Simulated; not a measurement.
Ta7N8

Input

```
crystal:
  lattice:
    - [0.0, 4.41, 4.41]
    - [4.41, 0.0, 4.41]
    - [4.41, 4.41, 0.0]
  atoms:
    - { symbol: Ta, position: [0.0, 0.0, 0.5] }
    - { symbol: Ta, position: [0.0, 0.5, 0.0] }
    - { symbol: Ta, position: [0.0, 0.5, 0.5] }
    - { symbol: Ta, position: [0.5, 0.0, 0.0] }
    - { symbol: Ta, position: [0.5, 0.0, 0.5] }
    - { symbol: Ta, position: [0.5, 0.5, 0.0] }
    - { symbol: Ta, position: [0.5, 0.5, 0.5] }
    - { symbol: "N", position: [0.25, 0.25, 0.25] }
    - { symbol: "N", position: [0.25, 0.25, 0.75] }
    - { symbol: "N", position: [0.25, 0.75, 0.25] }
    - { symbol: "N", position: [0.25, 0.75, 0.75] }
    - { symbol: "N", position: [0.75, 0.25, 0.25] }
    - { symbol: "N", position: [0.75, 0.25, 0.75] }
    - { symbol: "N", position: [0.75, 0.75, 0.25] }
    - { symbol: "N", position: [0.75, 0.75, 0.75] }
scf:
  occupations: { method: gaussian, width: 0.2 }
output:
  forces: true
  stress: true
  eigenvalues: true
  write_density: true
  write_potential: true
  elf: true
  volumetric_format: npy
kpoints:
  mp_grid: { grid: [12, 12, 12] }
hamiltonian:
  xc: pbe
relax:
  f_tol: 0.003
  max_steps: 60
  cell: { stress_tol: 0.05 }
```

Command:

```sh
dft run input.yaml --threads 8 --pin off --max-ram 24576MiB --backend cpu --events-out ev --progress --plain --runs-dir out
```

Below, planes, directions and counts refer to the conventional cell (a = 8.73 Å, b = 8.73 Å, c = 8.73 Å, α = 90.00°, β = 90.00°, γ = 90.00°).

The fields are those of the run's last geometry, not of the input's.

Space group Fm-3m; a generated structure, not necessarily the stable one; computed without spin polarisation.

The calculation used DFT PBE, scalar-relativistic, plane waves, PAW.

The density is the valence pseudo-density of a PAW calculation; it isn't the true density close to the nuclei.

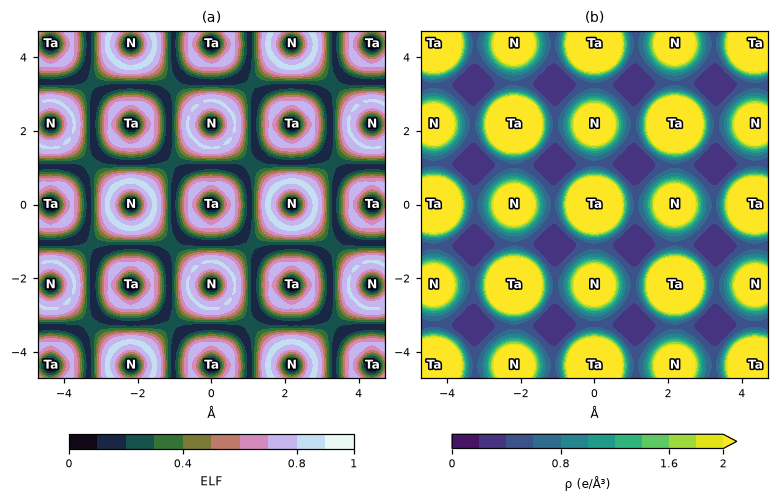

Figure 1. (a) electron localisation function; (b) valence charge density (pseudo) on the (001) plane of the conventional cell.

Q: What do the fields say about this system?

A:
- The plane passes through Ta and N nuclei.
- Ta–N (2.18 Å): ρ is about 0.56 e/Å³ halfway; the ELF peaks at about 0.80 in the valence shell of N, 0.7 Å from its nucleus, and is about 0.15 at the midpoint (no shared electron pair shows on this line).
- Ta–Ta (3.09 Å): the density is about 0.24 e/Å³ at the midpoint; the ELF is about 0.20 at the midpoint (no shared electron pair shows on this line).
- Between the atoms the lowest density in this plane is 0.24 e/Å³.
- The features right at Ta lie inside the PAW spheres, where the map follows smoothed inner orbitals and isn't to be read closely.

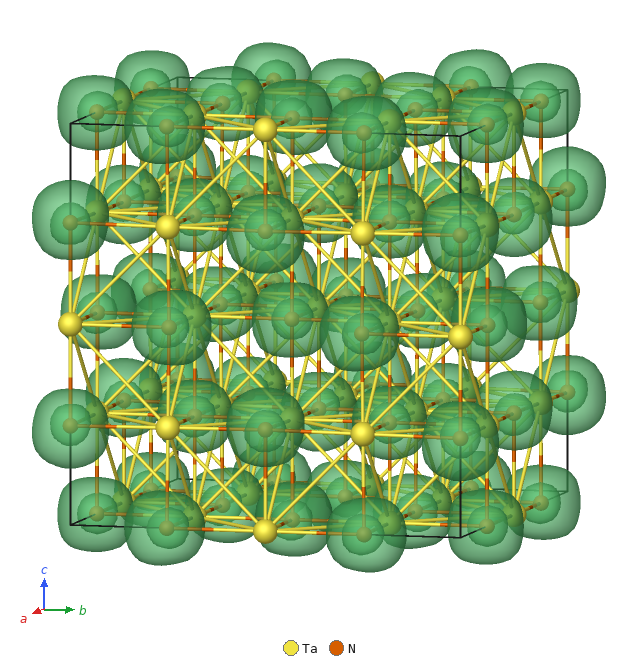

Figure 2. Isosurface of the ELF at 0.7 (green), seen slightly off an axis. Only the valence region is drawn (cores and ρ < 0.01 e/Å³ removed). Sticks mark near contacts.

Q: Where are the electrons localised?

A: The ELF exceeds this value in 32 regions wrapped around N (the valence shell of each), counted in one cell of 60 atoms. Any copies at cell faces, edges or corners count once.

Q: Metal or insulator at this level of theory?

A: It has no gap at the Fermi level in this calculation; for some compounds with open d or f shells that is a failure of the functional, or of the magnetic order tried, and not a property.

The PBE cell relaxation behind this (15 atoms in its input) took 83 s of wall time on 8 threads of Intel Xeon Platinum 8259CL (Skylake/Cascade Lake), with a peak memory of 1.5 GiB. The host was shared, and the program was a development build.
